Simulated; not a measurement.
# Run report: Mg3Cd2Te5, band-structure calculation (part 1 of 2)

The run: band-structure calculation of Mg3Cd2Te5 (I-4m2, 10 atoms in the cell). Method and program: DFT PBE, scalar-relativistic, plane waves, PAW, no spin polarisation.

The structure was made by a generator, so it may or may not be a known phase.

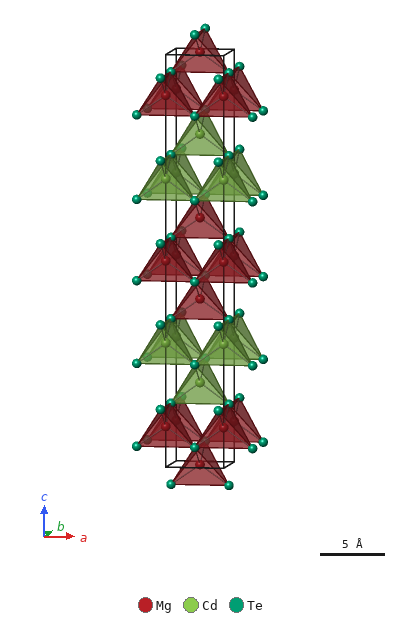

**Figure 1.** The structure (polyhedral view of the cell 2 times as large as that of the calculation, set on its symmetry axes, seen slightly off an axis; polyhedra are completed across the faces of the cell). An atom can appear more than once, as a periodic image.

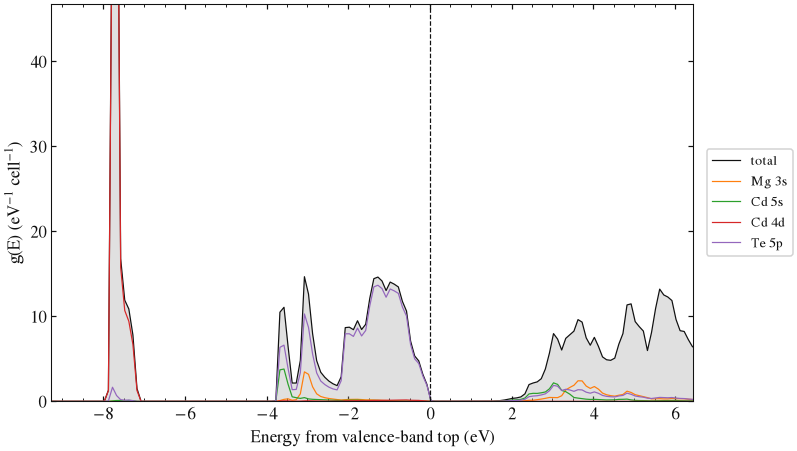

**Figure 2.** Density of states (projected on Löwdin-orthogonalised atomic shells), with energies from the valence-band top. There is a gap of 1.45 eV on the k-point mesh.

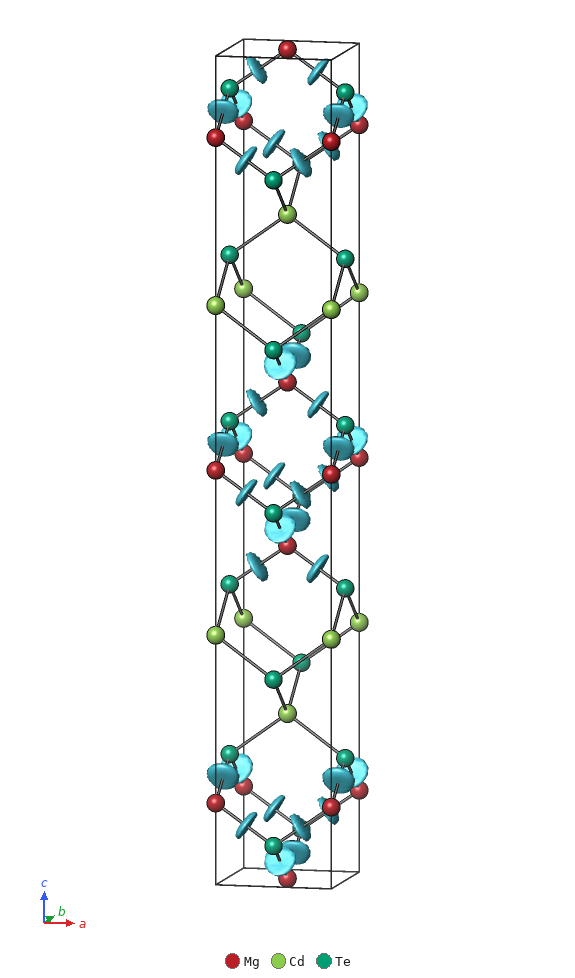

**Figure 3.** Isosurface of the ELF at 0.8 (cyan), seen slightly off an axis. Only the valence region is drawn (cores and ρ < 0.01 e/Å³ removed). Sticks mark near contacts. The outline is the cell set on symmetry axes. The ELF exceeds this value in 24 lobes of the valence shell of Te pointing towards Mg, counted in one cell of 20 atoms. Along the contacts the grid gives the following. Mg–Te (2.82 Å): the ELF is about 0.85 at the midpoint. Cd–Te (2.86 Å): the ELF peaks at about 0.70 in the valence shell of Te, 1.2 Å from its nucleus, and drops to about 0.15 between the two atoms. The fields are those of the smooth PAW valence density.

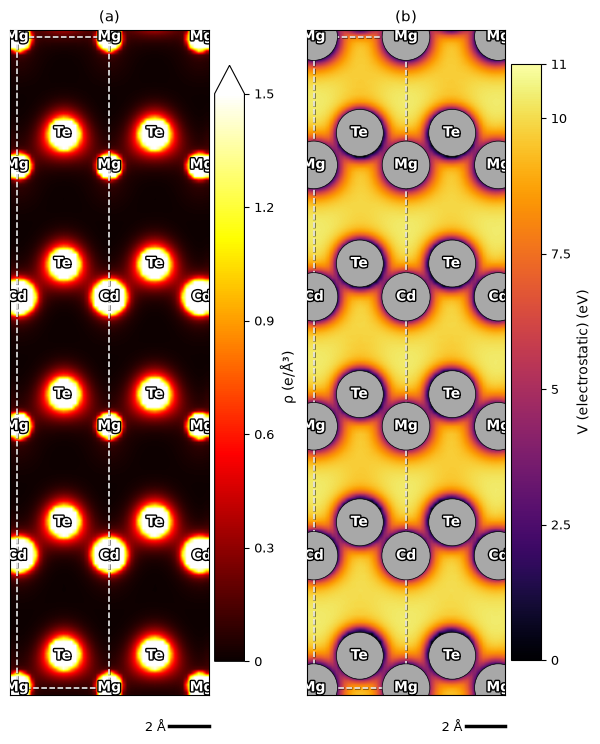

**Figure 4.** (a) valence pseudo-density; (b) electrostatic potential energy of an electron on the (100) plane of the conventional cell. Grey discs, where drawn, cover atomic cores. Atoms in the plane: Mg, Cd and Te. Mg–Te (2.82 Å): ρ at the midpoint is about 0.31 e/Å³. Cd–Te (2.86 Å): the density is about 0.33 e/Å³ at the midpoint. Away from the nuclei the density in this plane falls to 0.005 e/Å³ at its lowest. Outside the cores the potential energy rises away from the atoms and is highest about 2.8 Å from the nearest atoms; outside the discs it spans about 10 eV, and its zero is arbitrary.

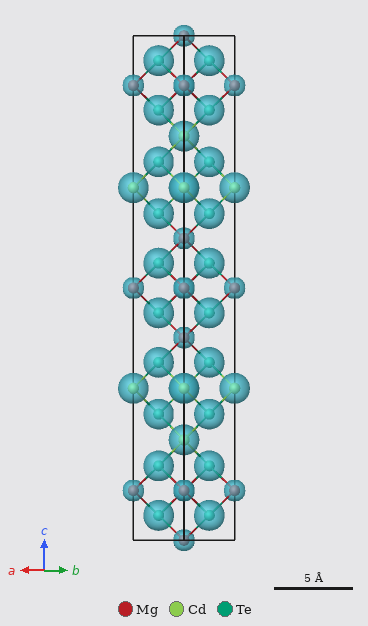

**Figure 5.** Isosurface of the valence charge density (pseudo) at 0.6 e/Å³ (cyan), seen along [110]. Sticks mark near contacts. The outline is the cell set on symmetry axes. At this value the density breaks into separate islands; it holds about 75 % of the electrons treated as valence (semicore included). It is pinched off along the Mg–Te (2.82 Å) and Cd–Te (2.86 Å) contacts. On the grid the lowest density along these lines, outside the cores, is 0.19 e/Å³ (Mg–Te, 2.82 Å) and 0.31 e/Å³ (Cd–Te, 2.86 Å).

The input that produced these results follows, with the program's output.

**Input file**
```yaml
crystal:
  lattice:
    - [-2.3193628358, 2.3193628358, 16.3471432173]
    - [2.3193628358, -2.3193628358, 16.3471432173]
    - [2.3193628358, 2.3193628358, -16.3471432173]
  atoms:
    - { symbol: Mg, position: [0.0985492642, 0.0985492642, 0.0] }
    - { symbol: Mg, position: [0.5, 0.5, 0.0] }
    - { symbol: Mg, position: [0.9014507358, 0.9014507358, 0.0] }
    - { symbol: Cd, position: [0.6988771894, 0.6988771894, 0.0] }
    - { symbol: Cd, position: [0.3011228106, 0.3011228106, 0.0] }
    - { symbol: Te, position: [0.0492789476, 0.5492789476, 0.5] }
    - { symbol: Te, position: [0.4507210524, 0.9507210524, 0.5] }
    - { symbol: Te, position: [0.8524648166, 0.3524648166, 0.5] }
    - { symbol: Te, position: [0.25, 0.75, 0.5] }
    - { symbol: Te, position: [0.6475351834, 0.1475351834, 0.5] }
basis:
  ecutwfc: 420
kpoints:
  mp_grid: { grid: [8, 8, 8] }
  band_path:
    path:
      - [[0.0, 0.0, 0.0], [0.0, 0.0, 0.5], [0.25, 0.25, 0.25], [0.0, 0.5, 0.0], [0.0, 0.0, 0.0], [0.5, 0.5, -0.5], [0.25503261, 0.74496739, -0.25503261]]
      - [[-0.25503261, 0.25503261, 0.25503261], [0.0, 0.0, 0.0]]
      - [[0.0, 0.0, 0.5], [-0.01006523, 0.01006523, 0.5]]
      - [[0.5, 0.5, -0.01006523], [0.5, 0.5, -0.5]]
    npoints: 14
hamiltonian:
  xc: pbe
scf:
  occupations: { method: gaussian, width: 0.02 }
  n_extra_bands: 25
output:
  forces: true
  stress: true
  eigenvalues: true
  populations: true
  dos: { projected: true, de: 0.02, nscf_kmesh: { grid: [12, 12, 12] } }
  bader: true
  write_density: true
  write_potential: true
  elf: true
  volumetric_format: npy
```

Command:
```bash
dft run input.yaml --threads 4 --pin off --max-ram 8192MiB --backend cpu --events-out ev --progress --plain --runs-dir out
```

**The program's output**
```
basis.fft_grid_basis auto: the FFT boxes are laid along the combinations [[1, -1, 0], [0, 1, 0], [1, 0, 1]] of the cell's own vectors, 6.560, 16.673 and 4.639 Å long. The dense box has 45×120×32 points. Along the cell's own vectors, as sized, it would have 120×120×120, 10.00 times as many. Of the 8 symmetry operations that the crystal satisfies within crystal.symmetry.tolerance (time reversal apart; of a slab, those that keep its plane) the dense box along the cell's own vectors carries 8, and the one as laid loses 7 of those. basis.fft_grid_basis: typed keeps the cell's own vectors: state it where this run's energies or levels are differenced outside the engine with another run's, or held beside a run that keeps those vectors. Those combinations have planes normal to reciprocal vector 3, as the cell's own vectors have. Each planar average written beside output.write_density, output.write_potential has a row for each plane of the box: 32. The volumetric files lie along those combinations, not along the cell's own vectors: a cube or XSF file states them, and fields.json those of NumPy files.
scf.n_extra_bands = 25 over 75 filled bands (N_el = 150.0): the run solves 100 bands
Engine: dft, x86_64-unknown-linux-gnu
Pseudopotentials: kind: paw
Pseudopotential: Mg, paw, valence charge 10, recommended cutoff 420 eV (normal), Mg.paw
Pseudopotential: Cd, paw, valence charge 20, recommended cutoff 420 eV (normal), Cd.paw
Pseudopotential: Te, paw, valence charge 16, recommended cutoff 420 eV (normal), Te.paw
Functional definition: PBE
  parameter kappa = 0.804
  parameter beta = 0.06672455060314922
  exchange = pbe_x(kappa = kappa, mu = beta*pi^2/3)
  correlation = pbe_c(beta = beta)
Crystal: 10 atoms, lattice volume = 351.754 Å³
Basis set: ecut = 420 eV, 6863 PW (Γ), FFT grids on a1−a2, a2, a1+a3, exchange–correlation on 90×240×64 points (8 copies of the dense FFT grid, shifted against one another)
Bands: 100, of which v1, the nominal top of the filled ones, is band 75 counted from 1 (74 counted from 0)
Symmetry: 8 space group operations
Space group: I-4m2 (ITA 119), of the structure as read, at distance tolerance 7.1e-5 Å
k-points: 59 of 512 (time reversal used)
Non-local potential: Mg, projectors of the file, l = 0: 3, l = 1: 2, l = 2: 1
Non-local potential: Cd, projectors of the file, l = 0: 3, l = 1: 2, l = 2: 2, l = 3: 1
Non-local potential: Te, projectors of the file, l = 0: 2, l = 1: 2, l = 2: 2, l = 3: 2
PAW form: soft (Blöchl's): semilocal exchange-correlation on the pseudo side does not see the compensation charge
PAW one-centre angular grid: Mg, 110 points (default); XC on 64 Gauss nodes
PAW one-centre angular grid: Cd, 590 points (default); XC on 64 Gauss nodes
PAW one-centre angular grid: Te, 590 points (default); XC on 64 Gauss nodes
Initial density: superposition of atomic densities (neutral atoms: chi_scale 0, normalization atom), corrected by the library's trained network
Initial wavefunctions: pseudopotential atomic-orbital guess
Functional: x = pbe(κ = 0.804, μ = 0.2195149727645171), c = pbe(β = 0.06672455060314922)
SCF iter   1: F=—  HF=-57187.245282 eV  |F-HF|=—  |Δ(HF+E_count)|=         —  Δρ=1.31e-3  dr2=6.53e-2  ethr=1.77e-3  ⟨swp⟩=7.0  Hψ=24560  notcnv=0  defer=526
preconditioner: auto → Resta (q_TF=auto, 2.367 Å⁻¹)  ε∞=3.0  [insulator: Δε(μ)=1.385 eV  Ē_g=10.881 eV  σ=0.020 eV  W_gap=1.00  n_scr=80 (ndim 8)  ℏωp=15.3 eV  f_vac=0.161  D(μ)=0.00/eV (n_scr^D=0)  ε∞_Penn≈3.0]
SCF iter   2: F=—  HF=-57187.233834 eV  |F-HF|=—  |Δ(HF+E_count)|=   1.14e-2  Δρ=6.81e-4  dr2=4.06e-3  ethr=4.35e-5  ⟨swp⟩=2.5  Hψ=9040  notcnv=0  defer=1097
SCF iter   3: F=—  HF=-57187.232823 eV  |F-HF|=—  |Δ(HF+E_count)|=   1.01e-3  Δρ=3.23e-4  dr2=9.11e-4  ethr=2.71e-6  ⟨swp⟩=2.0  Hψ=8090  notcnv=0  defer=1097
SCF iter   4: F=—  HF=-57187.232855 eV  |F-HF|=—  |Δ(HF+E_count)|=   3.19e-5  Δρ=1.01e-4  dr2=6.21e-5  ethr=6.08e-7  ⟨swp⟩=2.0  Hψ=6758  notcnv=0  defer=1097
SCF iter   5: F=—  HF=-57187.233000 eV  |F-HF|=—  |Δ(HF+E_count)|=   1.45e-4  Δρ=3.55e-5  dr2=6.67e-6  ethr=4.14e-8  ⟨swp⟩=2.3  Hψ=8197  notcnv=0  defer=1097
SCF iter   6: F=—  HF=-57187.233007 eV  |F-HF|=—  |Δ(HF+E_count)|=   7.35e-6  Δρ=1.71e-5  dr2=1.00e-6  ethr=4.45e-9  ⟨swp⟩=2.0  Hψ=8933  notcnv=0  defer=1097
SCF iter   7: F=—  HF=-57187.233008 eV  |F-HF|=—  |Δ(HF+E_count)|=   6.42e-7  Δρ=5.58e-6  dr2=1.19e-7  ethr=6.68e-10  ⟨swp⟩=2.0  Hψ=9228  notcnv=0  defer=1097
SCF iter   8: F=-57187.233008 eV  HF=-57187.233008 eV  |F-HF|=1.10e-8  |Δ(HF+E_count)|=   1.99e-7  Δρ=1.38e-6  dr2=8.30e-9  ethr=6.67e-11  ⟨swp⟩=19.1  Hψ=49590  notcnv=0
SCF 1 converged in 8 iterations: F = -57187.233008 eV  dr2 = 8.30e-9
  greatest PAW one-centre occupation: 1.000 electrons in one spin orbital (limit 2), on the Cd atom at site 4 (counted from 0), in its partial waves of l = 0
NSCF: frozen V_eff on 130 k-points
NSCF: frozen V_eff on 163 k-points
SCF converged after 8 iterations
Free energy (F): -57187.233008 eV
Harris-Foulkes:  -57187.233008 eV  (|F-HF|=1.10e-8)
Internal energy: -57187.233008 eV  (E = F + TS)
E sigma→0 (E₀):  -57187.233008 eV
Fermi energy:    5.936211 eV
```

Timing: the PBE single point behind this (10 atoms in its input) took 5.2 min of wall time on 4 threads of Intel Xeon at 2.7 GHz, with a peak memory of 3.6 GiB. The host was shared, so the time is rough. The program was a development build.
